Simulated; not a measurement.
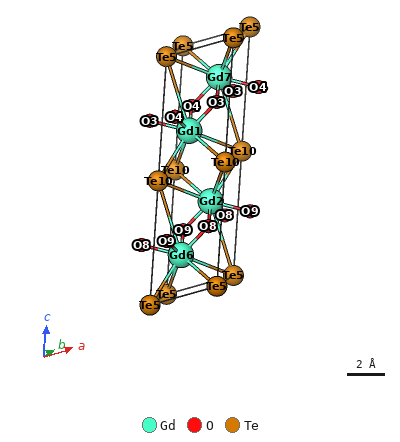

**Figure 1.** The structure as given in the input (ball-and-stick view of the cell of the calculation, seen slightly off an axis; bonded neighbours outside the cell are drawn too; atoms are numbered from 1 in the order of the input).

**Two runs on Gd2TeO2**

System: Gd2TeO2 (10 atoms in the cell).
Method of run A: DFT PBEsol, scalar-relativistic, plane waves, PAW, spin-polarised.

Text and figures count atoms from 1; the logs count them from 0 in places.

**Input, run A**
```yaml
crystal:
  lattice:
    - [0.0, 3.9784379558, 0.0]
    - [3.9784379558, 0.0, 0.0]
    - [3.9784379558, 3.9784379558, -12.6754284959]
  atoms:
    - { symbol: Gd, position: [0.3385965738, 0.3385965738, 0.6614034262], spin: 7.45 }
    - { symbol: Gd, position: [0.6614034262, 0.6614034262, 0.3385965738], spin: 7.45 }
    - { symbol: O, position: [0.7499999996, 0.2499999996, 0.7500000004] }
    - { symbol: O, position: [0.2499999996, 0.7499999996, 0.7500000004] }
    - { symbol: Te, position: [0.0, 0.0, 1.0] }
    - { symbol: Gd, position: [0.3385965746, 0.3385965746, 0.1614034254], spin: -7.45 }
    - { symbol: Gd, position: [0.6614034254, 0.6614034254, 0.8385965746], spin: -7.45 }
    - { symbol: O, position: [0.7500000004, 0.2500000004, 0.2499999996] }
    - { symbol: O, position: [0.2500000004, 0.7500000004, 0.2499999996] }
    - { symbol: Te, position: [0.0, 0.0, 0.5] }
basis:
  ecutwfc: 420
  ecutrho_ratio: 4
kpoints:
  mp_grid: { grid: [10, 10, 5] }
hamiltonian:
  xc: pbesol
scf:
  occupations: { method: gaussian, width: 0.05 }
  lower_state_search: "off"
output:
  forces: true
  stress: true
  eigenvalues: true
  populations: true
  hubbard: { sites: [{ species: Gd, l: f }] }
magnetization:
  spin_polarized: true
checkpoint:
  read: start.run
  write: ck
  compress: false
  write_wavefunctions: false
  write_every: 100000
```

Launched with:
```bash
dft run input.yaml --threads 4 --pin off --max-ram 8192MiB --backend cpu --events-out ev --progress --plain --runs-dir out
```

Hardware: 4 threads of AMD EPYC (Zen 3), 32 GiB of memory available, shared host.

**Output, shortened to warnings, some set-up lines, iterations and results (run A)**
```
Warning: checkpoint.read: hamiltonian.xc differs: saved pbe, current pbesol; the SCF iterates under this deck's functional from the saved state
Basis set: ecut = 420 eV, 3907 PW (Γ), exchange–correlation on 54×54×192 points (8 copies of the dense FFT grid, shifted against one another)
Symmetry: 16 space group operations
k-points: 63 of 500
Initial density: read from a saved state, or passed on in memory by an earlier SCF of this step, an earlier step, the calling program or the single point that the run made first
[...]
SCF iter   1: F=—  HF=-52978.022266 eV  |F-HF|=—  |Δ(HF+E_count)|=         —  Δρ=5.82e-3 (↑5.82e-3 ↓5.82e-3)  dr2=2.41e-1  dr2_m=9.19e-4  M=0.000 μB ∫|m|=27.980 μB  β_m=0.30  …
SCF iter   2: F=—  HF=-52977.972853 eV  |F-HF|=—  |Δ(HF+E_count)|=   4.94e-2  Δρ=1.54e-3 (↑1.54e-3 ↓1.54e-3)  dr2=1.89e-2  dr2_m=5.78e-5  M=0.000 μB ∫|m|=27.999 μB  β_m=0.35  …
SCF iter   3: F=—  HF=-52977.968748 eV  |F-HF|=—  |Δ(HF+E_count)|=   4.10e-3  Δρ=5.30e-4 (↑5.30e-4 ↓5.30e-4)  dr2=2.28e-3  dr2_m=5.57e-6  M=0.000 μB ∫|m|=27.998 μB  β_m=0.45  …
SCF iter   4: F=—  HF=-52977.968573 eV  |F-HF|=—  |Δ(HF+E_count)|=   1.74e-4  Δρ=2.72e-4 (↑2.72e-4 ↓2.72e-4)  dr2=5.94e-4  dr2_m=2.07e-6  M=0.000 μB ∫|m|=27.999 μB  β_m=0.56  …
SCF iter   5: F=—  HF=-52977.968559 eV  |F-HF|=—  |Δ(HF+E_count)|=   1.46e-5  Δρ=5.61e-5 (↑5.60e-5 ↓5.61e-5)  dr2=2.60e-5  dr2_m=2.71e-7  M=0.000 μB ∫|m|=27.998 μB  β_m=0.69  …
SCF iter   6: F=—  HF=-52977.968906 eV  |F-HF|=—  |Δ(HF+E_count)|=   3.47e-4  Δρ=1.86e-5 (↑1.86e-5 ↓1.86e-5)  dr2=3.09e-6  dr2_m=1.48e-8  M=0.000 μB ∫|m|=27.998 μB  β_m=0.84  …
SCF iter   7: F=—  HF=-52977.968907 eV  |F-HF|=—  |Δ(HF+E_count)|=   1.15e-6  Δρ=3.93e-6 (↑3.91e-6 ↓3.93e-6)  dr2=1.86e-7  dr2_m=1.88e-10  M=0.000 μB ∫|m|=27.997 μB  β_m=0.89 …
SCF iter   8: F=-52977.968907 eV  HF=-52977.968907 eV  |F-HF|=1.25e-9  |Δ(HF+E_count)|=   8.99e-9  Δρ=1.42e-6 (↑1.25e-6 ↓1.42e-6)  dr2=1.77e-8  dr2_m=3.49e-10  M=0.000 μB …
SCF 1 converged in 8 iterations: F = -52977.968907 eV  dr2 = 1.77e-8
SCF converged after 8 iterations
Magnetization: 0.0000 μB (64.0000 up, 64.0000 down)
Absolute magnetization: 28.0006 μB (∫|ρ↑−ρ↓|, with the PAW one-centre terms)
Spin contamination: 14.0150 ħ² per cell (⟨S²⟩ above its minimum at these occupations)
Per-site moments (μB) at R_I (Å): [(6.772967442383914, 0.9422822030874783), (6.77296744238391, 0.9422822030874782), (-3.773130913882536e-7, 0.9422822030874783), (-3.773130908430013e-7, 0.9422822030874783), (0.004576814940165508, 1.4348548800033707), (-6.772966542502861, 0.9422822030874783), …
Free energy (F): -52977.968907 eV
Harris-Foulkes:  -52977.968907 eV  (|F-HF|=1.25e-9)
Internal energy: -52977.968907 eV  (E = F + TS)
E sigma→0 (E₀):  -52977.968907 eV
Fermi energy:    12.357347 eV
--- Per-component energies (eV) ---
  E_band       = -452.291644
  E_kinetic    = 2673.977275
  E_local      = -12042.118187  (includes V_loc(G=0)·N_el)
  E_nonlocal   = 750.092359
  E_hartree    = 5547.220463
  E_xc         = -1468.843359
  E_vxc        = -1597.470097  (∫ρ·V_xc dr)
  E_paw        = -35169.746772  (= ΣΔE_a)
  E_vpaw       = -1331.219047  (= ΣTr[D̂ρ^β])
  E_aug_tail   = 0.009334  (compensation charges beyond the density's cutoff)
  E_ewald      = -13272.095484
  E_core_change = 3.535465  (= ΣΔE_core)
  E_smearing   = -0.000000  (= −TS)
  E_closure    = 0.000000  (closes the sum)
  Σ components = -52977.968907   (vs F -52977.968907, Δ=0.00e0)
--- Forces (eV/Å), atoms counted from 1 ---
  atom   1  Gd     0.00000000     0.00000000    -0.31426903
  atom   2  Gd     0.00000000     0.00000000     0.31426903
  atom   3  O      0.00000000     0.00000000    -0.00000114
  atom   4  O      0.00000000     0.00000000    -0.00000114
  atom   5  Te     0.00000000     0.00000000     0.00000000
  atom   6  Gd     0.00000000     0.00000000    -0.31427702
  atom   7  Gd     0.00000000     0.00000000     0.31427702
  atom   8  O      0.00000000     0.00000000     0.00000114
  atom   9  O      0.00000000     0.00000000     0.00000114
  atom  10  Te     0.00000000     0.00000000     0.00000000
  max |Σ_I F_I| component: 5.21e-29 eV/Å
--- Stress (GPa, compression-positive) ---
       -4.420307       0.000000       0.000000
        0.000000      -4.420307       0.000000
        0.000000       0.000000      -3.762982
  P = ⅓ Tr σ = -4.2012 GPa (-42.012 kbar)
--- Löwdin populations: 10 sites ---
  site symbol       q [e]    m [muB]
     0     Gd     17.2071     6.9606
     1     Gd     17.2071     6.9606
     2      O      6.5470    -0.0000
     3      O      6.5470    -0.0000
[...]
```

For run B the input was changed thus:
```diff
-  xc: pbesol
+  xc: lda
```

Predict how the results change.

The total energies belong to different methods, so their difference says nothing on which is more stable or more accurate. The gap on the mesh goes from 1.11 to 0.98 eV. The pressure goes from −4.20 to −7.19 GPa. The largest force goes from 0.314 to 0.568 eV/Å. The functional changes from PBEsol to LDA. Along LDA, PBEsol, PBE and RPBE the binding weakens and the preferred volume grows, so the same cell is under more pressure with the later ones. On the same kind of shared host run B took about 1.5 times as long.

**Output, shortened to warnings, some set-up lines, iterations and results (run B)**
```
Warning: checkpoint.read: basis.xc_grid differs: saved 2, current 1 (points along each axis for each point of the dense box; where the key is left out runs that use forces, runs that use the stress, dielectric runs by a finite field, finite-displacement phonons, runs of phonons.displacement_patterns under a GGA or a meta-GGA, phonons by method: dfpt, dielectric runs by the response, runs on …
Warning: checkpoint.read: hamiltonian.xc differs: saved pbe, current lda; the SCF iterates under this deck's functional from the saved state
Basis set: ecut = 420 eV, 3907 PW (Γ)
Symmetry: 16 space group operations
k-points: 63 of 500
Initial density: read from a saved state, or passed on in memory by an earlier SCF of this step, an earlier step, the calling program or the single point that the run made first
[...]
SCF iter   1: F=—  HF=-52402.849999 eV  |F-HF|=—  |Δ(HF+E_count)|=         —  Δρ=7.05e-3 (↑7.05e-3 ↓7.05e-3)  dr2=3.48e-1  dr2_m=7.61e-3  M=0.000 μB ∫|m|=27.905 μB  β_m=0.30  …
SCF iter   2: F=—  HF=-52402.781297 eV  |F-HF|=—  |Δ(HF+E_count)|=   6.87e-2  Δρ=2.12e-3 (↑2.12e-3 ↓2.12e-3)  dr2=2.27e-2  dr2_m=1.44e-3  M=0.000 μB ∫|m|=27.946 μB  β_m=0.34  …
SCF iter   3: F=—  HF=-52402.777159 eV  |F-HF|=—  |Δ(HF+E_count)|=   4.14e-3  Δρ=1.19e-3 (↑1.19e-3 ↓1.19e-3)  dr2=5.20e-3  dr2_m=3.71e-4  M=0.000 μB ∫|m|=27.948 μB  β_m=0.49  …
SCF iter   4: F=—  HF=-52402.776251 eV  |F-HF|=—  |Δ(HF+E_count)|=   9.08e-4  Δρ=3.95e-4 (↑3.95e-4 ↓3.95e-4)  dr2=8.49e-4  dr2_m=1.74e-5  M=0.000 μB ∫|m|=27.951 μB  β_m=0.54  …
SCF iter   5: F=—  HF=-52402.776109 eV  |F-HF|=—  |Δ(HF+E_count)|=   1.42e-4  Δρ=9.67e-5 (↑9.67e-5 ↓9.67e-5)  dr2=9.19e-5  dr2_m=2.26e-6  M=0.000 μB ∫|m|=27.950 μB  β_m=0.74  …
SCF iter   6: F=—  HF=-52402.776439 eV  |F-HF|=—  |Δ(HF+E_count)|=   3.30e-4  Δρ=2.31e-5 (↑2.29e-5 ↓2.31e-5)  dr2=6.86e-6  dr2_m=2.16e-7  M=0.000 μB ∫|m|=27.950 μB  β_m=0.80  …
SCF iter   7: F=—  HF=-52402.776438 eV  |F-HF|=—  |Δ(HF+E_count)|=   1.25e-6  Δρ=6.57e-6 (↑6.57e-6 ↓6.56e-6)  dr2=7.52e-7  dr2_m=7.54e-10  M=0.000 μB ∫|m|=27.950 μB  β_m=0.90 …
SCF iter   8: F=-52402.776438 eV  HF=-52402.776438 eV  |F-HF|=2.72e-8  |Δ(HF+E_count)|=   1.19e-7  Δρ=2.49e-6 (↑2.49e-6 ↓2.35e-6)  dr2=3.76e-8  dr2_m=9.03e-10  M=0.000 μB …
SCF iter   9: F=-52402.776438 eV  HF=-52402.776438 eV  |F-HF|=5.18e-8  |Δ(HF+E_count)|=   2.10e-9  Δρ=1.91e-6 (↑1.91e-6 ↓1.82e-6)  dr2=2.88e-8  dr2_m=3.31e-10  M=0.000 μB …
SCF iter  10: F=-52402.776437 eV  HF=-52402.776438 eV  |F-HF|=4.74e-7  |Δ(HF+E_count)|=   9.92e-8  Δρ=5.63e-6 (↑5.58e-6 ↓5.63e-6)  dr2=3.44e-7  dr2_m=3.18e-9  M=0.000 μB …
SCF iter  11: F=-52402.776438 eV  HF=-52402.776438 eV  |F-HF|=6.92e-9  |Δ(HF+E_count)|=   1.11e-7  Δρ=5.23e-7 (↑5.23e-7 ↓3.72e-7)  dr2=7.22e-9  dr2_m=3.82e-11  M=0.000 μB …
SCF 1 converged in 11 iterations: F = -52402.776438 eV  dr2 = 7.22e-9
SCF converged after 11 iterations
an eigenvalue changed by more than its tolerance at an iteration that met the thresholds in force, so the SCF went on 2 times, its first undamped step at iteration 9: the last check found none over its tolerance
Magnetization: 0.0000 μB (64.0000 up, 64.0000 down)
Absolute magnetization: 27.9529 μB (∫|ρ↑−ρ↓|, with the PAW one-centre terms)
Spin contamination: 14.0103 ħ² per cell (⟨S²⟩ above its minimum at these occupations)
Per-site moments (μB) at R_I (Å): [(6.760887980451044, 0.9422822030874783), (6.760887980451041, 0.9422822030874782), (1.0818440065113447e-8, 0.9422822030874783), (1.0818440225637162e-8, 0.9422822030874783), (-0.0028227338825970783, 1.4348548800033707), (-6.7608882607221155, 0.9422822030874783), …
Free energy (F): -52402.776438 eV
Harris-Foulkes:  -52402.776438 eV  (|F-HF|=6.92e-9)
Internal energy: -52402.776438 eV  (E = F + TS)
E sigma→0 (E₀):  -52402.776438 eV
Fermi energy:    12.093935 eV
--- Per-component energies (eV) ---
  E_band       = -473.965014
  E_kinetic    = 2672.957161
  E_local      = -12078.994568  (includes V_loc(G=0)·N_el)
  E_nonlocal   = 779.637570
  E_hartree    = 5552.174061
  E_xc         = -1466.713507
  E_vxc        = -1597.471278  (∫ρ·V_xc dr)
  E_paw        = -34596.612338  (= ΣΔE_a)
  E_vpaw       = -1354.452530  (= ΣTr[D̂ρ^β])
  E_aug_tail   = 0.009528  (compensation charges beyond the density's cutoff)
  E_ewald      = -13272.095484
  E_core_change = 6.861141  (= ΣΔE_core)
  E_smearing   = -0.000000  (= −TS)
  E_closure    = 0.000000  (closes the sum)
  Σ components = -52402.776438   (vs F -52402.776438, Δ=0.00e0)
--- Forces (eV/Å), atoms counted from 1 ---
  atom   1  Gd     0.00000000     0.00000000    -0.56807815
  atom   2  Gd     0.00000000     0.00000000     0.56807815
  atom   3  O      0.00000000     0.00000000    -0.00000545
  atom   4  O      0.00000000     0.00000000    -0.00000545
  atom   5  Te     0.00000000    -0.00000000     0.00000000
  atom   6  Gd     0.00000000     0.00000000    -0.56814004
  atom   7  Gd     0.00000000     0.00000000     0.56814004
  atom   8  O      0.00000000     0.00000000     0.00000545
  atom   9  O      0.00000000     0.00000000     0.00000545
  atom  10  Te     0.00000000     0.00000000     0.00000000
  max |Σ_I F_I| component: 2.78e-17 eV/Å
--- Stress (GPa, compression-positive) ---
       -7.614399       0.000000       0.000000
        0.000000      -7.614399       0.000000
        0.000000       0.000000      -6.328277
  P = ⅓ Tr σ = -7.1857 GPa (-71.857 kbar)
--- Löwdin populations: 10 sites ---
[...]
```

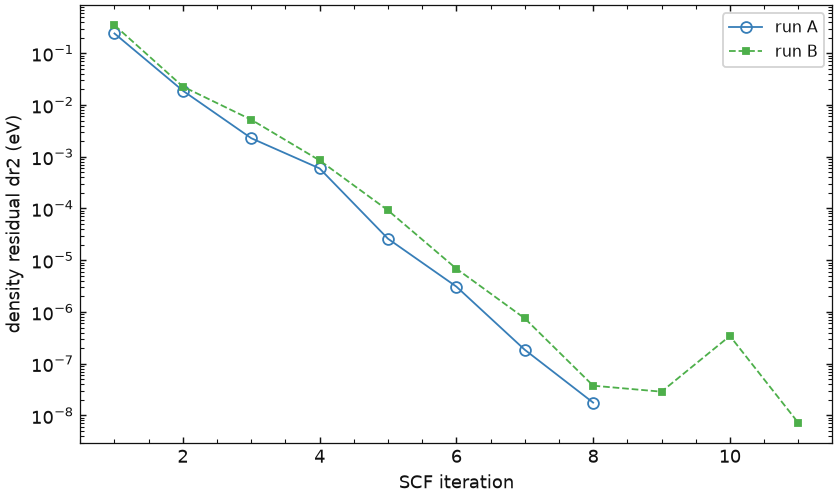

**Figure 2.** Convergence of the two runs: density residual dr2 against the SCF iteration. Run A takes 8 iterations in all, and run B takes 11.

**The two runs side by side**

| quantity | run A | run B |
| --- | --- | --- |
| outcome | converged | converged |
| free energy per atom (eV) | −5297.7969 | −5240.2776 |
| gap on the mesh (eV) | 1.11 | 0.98 |
| net moment of the cell (μB) | 0.00 | 0.00 |
| absolute moment of the cell (μB) | 28.00 | 27.95 |
| pressure (GPa) | −4.20 | −7.19 |
| largest force (eV/Å) | 0.314 | 0.568 |
| irreducible k-points | 63 | 63 |
| plane waves at Γ | 3907 | 3907 |
| wall time (shared host) | 62 s | 95 s |

For both runs: Semilocal DFT without U tends to delocalise the f electrons of such compounds and to underestimate the gap. For run B: The cell is under a tension of 7.2 GPa at this level, so it is not at its volume of zero pressure.
